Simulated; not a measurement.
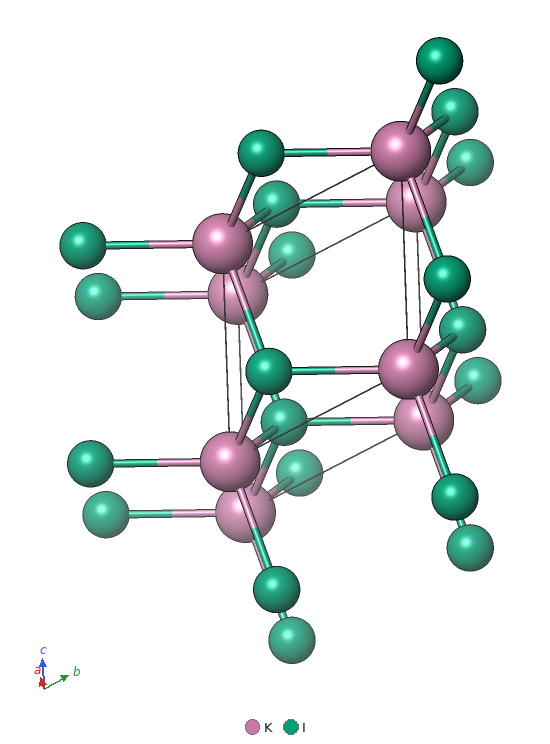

We look at a ball-and-stick model of the crystal from a general direction. Atoms at the boundary of the simulation cell (the box) are drawn once for each face, edge or corner they touch. Every bond is drawn to its end, so some atoms lie outside the box.

Input for the calculation:
```yaml
crystal:
  lattice:
    - [0.0, 3.9658945178, 3.9658945178]
    - [3.9658945178, 0.0, 3.9658945178]
    - [3.9658945178, 3.9658945178, 0.0]
  atoms:
    - { symbol: K, position: [0.0, 0.0, 0.0] }
    - { symbol: I, position: [0.25, 0.25, 0.25] }
kpoints:
  mp_grid: { grid: [4, 4, 4] }
hamiltonian:
  xc: pbe
scf:
  occupations: { method: fixed }
gw:
  n_empty_bands: 684
  ecut_chi: 180
  qp_bands: [v2, c2]
  qp_kpoints: band_edges
  screening: { model: contour_deformation }
```

Theory: G0W0 on PBE, plane waves, PAW. Numerical settings: wavefunction cutoff 420 eV, a 4×4×4 mesh of k-points, no spin polarisation.

**How large a gap does the method give, if there is one?**

An insulator with a GW gap of 6.44 eV on the k-mesh; by the Kohn–Sham levels that the GW step starts from, with a gap of 3.93 eV, direct.

Its origin is a structure type filled with these elements by a generator (whether the compound takes this form wasn't checked). Earlier steps of the study may have refined or changed the cell and positions. It was run through an electronic-structure code as a DFT input.

Time and hardware: the run behind this (2 atoms in its input) took 1.8 min of wall time on one NVIDIA H100 GPU, with 2 threads of AMD EPYC 7R13 (Zen 3). The host was shared with other jobs. The program was a development build.
